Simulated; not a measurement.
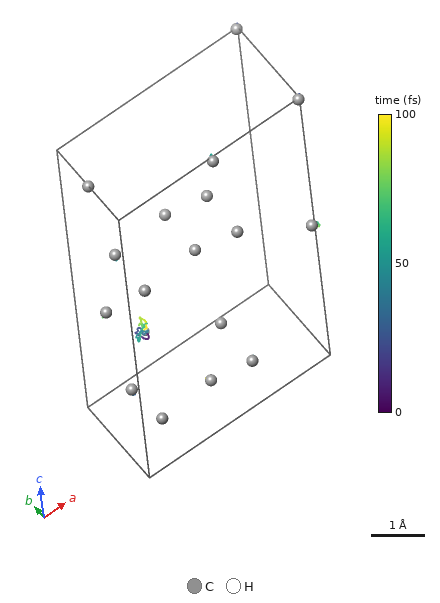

A Born-Oppenheimer molecular dynamics run of C with an interstitial H (17 atoms in the cell), 100 fs long. It starts from the last geometry of an earlier run, with fresh velocities. Lines trace each atom's path, coloured by time; spheres stand at the starting positions. Seen slightly off an axis in the reduced simulation cell.

The calculation used DFT LDA, scalar-relativistic, plane waves, PAW. Settings: plane-wave cutoff 420 eV; k-point mesh 2 × 2 × 2; Fermi-Dirac smearing 0.02 eV; spin collinear; Langevin thermostat (NVT); set temperature 840 K; time step 0.5 fs; friction 1 per fs.

Input
```yaml
crystal:
  lattice:
    - [0.0, 3.57, 3.57]
    - [3.57, 0.0, 3.57]
    - [3.57, 3.57, 0.0]
  atoms:
    - { symbol: C, position: [-0.00625877, -2.375e-05, -0.00392581] }
    - { symbol: C, position: [0.13021592, 0.10669845, 0.13922881] }
    - { symbol: C, position: [-0.01383612, 0.00368229, 0.50889823] }
    - { symbol: C, position: [0.12216442, 0.11704441, 0.63678181] }
    - { symbol: C, position: [0.00090079, 0.49697434, -0.00367243] }
    - { symbol: C, position: [0.13028135, 0.61259421, 0.11350477] }
    - { symbol: C, position: [0.01125716, 0.48304328, 0.5053884] }
    - { symbol: C, position: [0.12661605, 0.60864901, 0.63975936] }
    - { symbol: C, position: [0.5203476, 0.00656693, -0.01993384] }
    - { symbol: C, position: [0.62866318, 0.11354976, 0.12347813] }
    - { symbol: C, position: [0.50673067, -0.02474131, 0.51338796] }
    - { symbol: C, position: [0.63079444, 0.11332979, 0.62390584] }
    - { symbol: C, position: [0.50891327, 0.49356079, 0.00113994] }
    - { symbol: C, position: [0.6240479, 0.59938487, 0.13901554] }
    - { symbol: C, position: [0.50323159, 0.47994213, 0.51399753] }
    - { symbol: C, position: [0.63419618, 0.61563073, 0.62412871] }
    - { symbol: H, position: [0.29229319, 0.82603984, 0.2033733], spin: 1.0 }
magnetization:
  spin_polarized: true
basis:
  ecutwfc: 420.0
kpoints:
  mp_grid: { grid: [2, 2, 2] }
hamiltonian:
  xc: lda
scf:
  occupations: { method: fermi_dirac, width: 0.02 }
  lower_state_search: "off"
  max_iter: 83
md:
  timestep: 0.5
  n_steps: 200
  ensemble: nvt_langevin
  temperature: 840.0
  initial_velocities: maxwell_boltzmann
  seed: 548548
  friction: 1.0
```

Launched with:
```bash
dft run input.yaml --threads 1 --pin off --max-ram 3072MiB --backend cpu --events-out ev --progress --plain --runs-dir out
```

**Describe the motion.**

In the second half of the run the atoms are, in the root-mean-square, this far from where they began (common drift taken out): H 0.39 Å, C 0.08 Å. The run lasts only 100 fs, too short to tell vibration from diffusion. Over the second half the temperature averages 842 K (spread ±160 K). The potential energy in the second half lies on average 4.9 meV per atom above the first frame. The friction is so strong that the slow modes are overdamped, and the motion no longer resembles free dynamics.

Limits of the set-up: the k-point mesh may be coarse for a cell with partly filled bands; the periodic images lie only 5.0 Å apart, so the values are limited by the cell's size.

Timing: the LDA dynamics run behind this (17 atoms in its input) took 18 min of wall time on one thread of Arm Neoverse V1, with a peak memory of 0.37 GiB. The host was shared with other jobs. The program was a development build.
